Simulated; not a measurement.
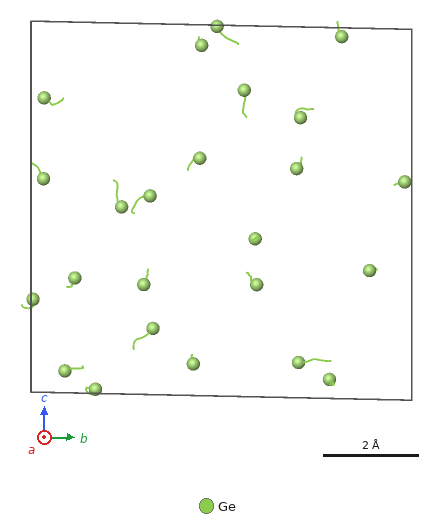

Molecular dynamics of an amorphous cell of composition Ge (24 atoms in the cell), 72 fs long. Lines trace each atom's path, in the colour of its element; spheres stand at the starting positions. Seen along the a axis in the simulation cell.

All numbers below come from DFT PBE, scalar-relativistic, plane waves, PAW. Settings: plane-wave cutoff 320 eV; k-point mesh 1 × 1 × 1; Fermi-Dirac smearing 0.19 eV; volume 0.92 times that of the reference cell; set temperature 2200 K; time step 3 fs.

The input:
```yaml
crystal:
  lattice:
    - [8.264353, -0.098809, -0.041505]
    - [-0.098809, 8.100727, -0.085049]
    - [-0.041505, -0.085049, 7.885176]
  atoms:
    - { symbol: Ge, position: [0.9250313379, 0.4479885504, 0.9445811242] }
    - { symbol: Ge, position: [0.7275723388, 0.2378856011, 0.5044391851] }
    - { symbol: Ge, position: [0.0830126171, 0.1691498638, 0.0112850454] }
    - { symbol: Ge, position: [0.3621813976, 0.5599070669, 0.826247065] }
    - { symbol: Ge, position: [0.2400452611, 0.0344632471, 0.7940054418] }
    - { symbol: Ge, position: [0.0249736247, 0.7075589399, 0.7553808678] }
    - { symbol: Ge, position: [0.7589112016, 0.592642747, 0.3025731466] }
    - { symbol: Ge, position: [0.7310561747, 0.0052935954, 0.250251837] }
    - { symbol: Ge, position: [0.349710713, 0.7835376259, 0.0513054604] }
    - { symbol: Ge, position: [0.5093656446, 0.0327824756, 0.5759274652] }
    - { symbol: Ge, position: [0.519937105, 0.296038819, 0.2962827824] }
    - { symbol: Ge, position: [0.0159952259, 0.9813907073, 0.5882381241] }
    - { symbol: Ge, position: [0.2648430144, 0.8888972438, 0.3471308018] }
    - { symbol: Ge, position: [0.2931223534, 0.4261152391, 0.0852480588] }
    - { symbol: Ge, position: [0.7192741138, 0.697528522, 0.61782915] }
    - { symbol: Ge, position: [0.0597530055, 0.7024765685, 0.0952475289] }
    - { symbol: Ge, position: [0.9991392882, 0.1151524534, 0.310091155] }
    - { symbol: Ge, position: [0.7907338244, 0.32022629, 0.1786538879] }
    - { symbol: Ge, position: [0.7059703003, 0.8157156983, 0.9762483694] }
    - { symbol: Ge, position: [0.6136422044, 0.4886674845, 0.9966375985] }
    - { symbol: Ge, position: [0.2802511334, 0.5886092208, 0.4261797398] }
    - { symbol: Ge, position: [0.9274219513, 0.4430563853, 0.6402058732] }
    - { symbol: Ge, position: [0.3995794549, 0.0890195409, 0.0589833092] }
    - { symbol: Ge, position: [0.1825255604, 0.3126662195, 0.5357540336] }
  symmetry: { detect: false }
basis:
  ecutwfc: 320
kpoints:
  mp_grid: { grid: [1, 1, 1], shift: [0.25, 0.25, 0.25] }
hamiltonian:
  xc: pbe
scf:
  occupations: { method: fermi_dirac, width: 0.1896 }
  lower_state_search: "off"
  convergence: { dr2_threshold: 1.0e-06 }
output:
  forces: true
  stress: true
md:
  timestep: 3.0
  n_steps: 24
  ensemble: nvt_langevin
  friction: 0.03
  temperature: 2200.0
  initial_velocities: maxwell_boltzmann
  seed: 1564
```

Run as
```bash
dft run input.yaml --threads 2 --pin off --max-ram 5120MiB --backend cpu --events-out ev --progress --plain --runs-dir out
```

### How do the atoms move?

Root-mean-square distances from the starting positions over the second half, with the common drift of all atoms taken out: Ge 0.36 Å. The run lasts only 72 fs, too short to tell vibration from diffusion.

Limits of the set-up: the cutoff lies below the recommended one; the periodic images lie only 7.9 Å apart, so the values are limited by the cell's size.

Time and hardware: the PBE dynamics run behind this (24 atoms in its input) took 76 s (wall time) on 2 threads of AMD EPYC 9R14 (Zen 4), with a peak memory of 0.78 GiB. The host was shared, and the program was a development build.
